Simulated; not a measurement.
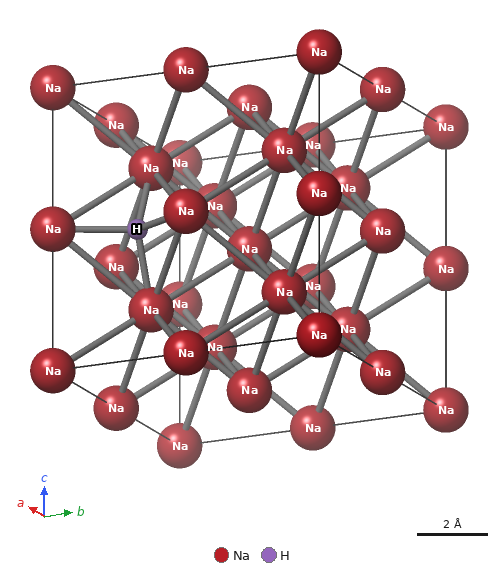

A defect cell of composition Na₁₆H, before the relaxation. A ball-and-stick model of the cell of the calculation, seen from a free direction.

It is an interstitial H in bcc Na. The run was meant to prepare an end point of a later path (interstitial hop) calculation, from a guessed geometry; whether the relaxed structure still is that end point isn't judged here.

Computed with DFT PBE, scalar-relativistic, plane waves, PAW.

The input:
```yaml
crystal:
  lattice:
    - [8.46, 0.0, 0.0]
    - [0.0, 8.46, 0.0]
    - [0.0, 0.0, 8.46]
  atoms:
    - { symbol: Na, position: [0.0, 0.0, 0.0] }
    - { symbol: Na, position: [0.5, 0.0, 0.0] }
    - { symbol: Na, position: [0.0, 0.5, 0.0] }
    - { symbol: Na, position: [0.0, 0.0, 0.5] }
    - { symbol: Na, position: [0.25, 0.25, 0.25] }
    - { symbol: Na, position: [0.5, 0.5, 0.0] }
    - { symbol: Na, position: [0.5, 0.0, 0.5] }
    - { symbol: Na, position: [0.75, 0.25, 0.25] }
    - { symbol: Na, position: [0.0, 0.5, 0.5] }
    - { symbol: Na, position: [0.25, 0.75, 0.25] }
    - { symbol: Na, position: [0.25, 0.25, 0.75] }
    - { symbol: Na, position: [0.5, 0.5, 0.5] }
    - { symbol: Na, position: [0.75, 0.75, 0.25] }
    - { symbol: Na, position: [0.75, 0.25, 0.75] }
    - { symbol: Na, position: [0.25, 0.75, 0.75] }
    - { symbol: Na, position: [0.75, 0.75, 0.75] }
    - { symbol: H, position: [0.8718635, 0.2564188, 0.5007864] }
basis:
  ecutwfc: 420.0
kpoints:
  mp_grid: { grid: [2, 2, 2] }
hamiltonian:
  xc: pbe
scf:
  occupations: { method: gaussian, width: 0.15 }
  lower_state_search: "off"
relax:
  f_tol: 0.03
  max_steps: 60
  adjacent_minimum: "off"
output:
  write_density: true
  write_potential: true
  elf: true
  volumetric_format: npy
```

Launched with:
```bash
dft run input.yaml --threads 2 --pin off --max-ram 5120MiB --backend cpu --events-out ev --progress --plain --runs-dir out
```

### Predict the outcome.

The largest moves, 0.19 Å, are those of Na5, Na11 and Na12. Na12 goes along [−2 1 0]. Largest moves by element: Na 0.19 Å, H 0.06 Å. The lattice vectors keep their values. Near-neighbour distances that change, for instance: Na4–H17 2.425 → 2.250 Å, Na4–Na14 3.663 → 3.552 Å, Na8–H17 2.360 → 2.257 Å, Na14–H17 2.348 → 2.258 Å. Among the angles between lasting bonds that change: Na8–H17–Na14 128.0° → 121.7°, Na4–H17–Na9 125.7° → 121.3°, Na4–H17–Na8 99.9° → 104.0°. After 5 geometry steps the energy has fallen by 35.8 meV per cell of the calculation. Largest force component: 0.12 eV/Å at the start, 0.01 eV/Å at the end.

Final geometry:

```xyz
17
Lattice="8.4600 0.0000 0.0000 0.0000 8.4600 0.0000 0.0000 0.0000 8.4600" Properties=species:S:1:pos:R:3 pbc="T T T"
Na    8.4099    0.1003    0.0003
Na    4.3270    8.3633    0.0003
Na    8.4104    4.1378    0.0003
Na    0.0420    0.1517    4.2307
Na    2.2765    2.1191    2.0229
Na    4.3271    4.3339    0.0003
Na    4.0695    8.3711    4.2305
Na    6.2979    2.1200    2.2588
Na    0.0409    4.0833    4.2307
Na    2.0120    6.3477    2.0208
Na    2.2766    2.1191    6.4381
Na    4.0689    4.3271    4.2305
Na    6.3950    6.3476    2.2122
Na    6.2982    2.1200    6.2017
Na    2.0120    6.3477    6.4401
Na    6.3949    6.3476    6.2488
H     7.3970    2.1120    4.2296
```

The end point in the same view:

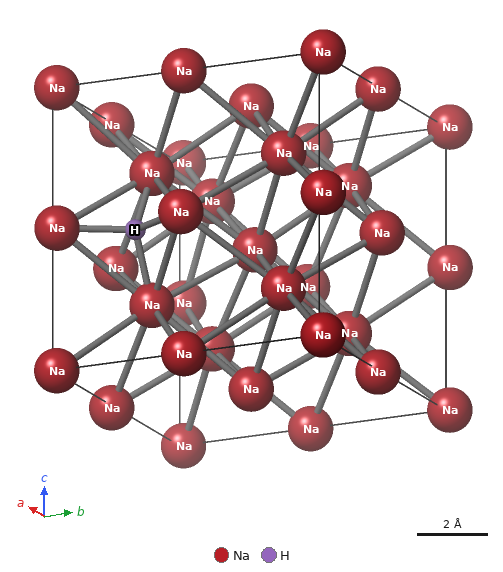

Limits of the set-up: the k-point mesh may be coarse for a cell with partly filled bands; the periodic images lie only 8.5 Å apart, so the values are limited by the cell's size.

Run time: the PBE relaxation behind this (17 atoms in its input) needed 43 s (wall time) on 2 threads of Arm Neoverse V2, with a peak memory of 0.98 GiB. The host was shared with other jobs. The program was a development build.
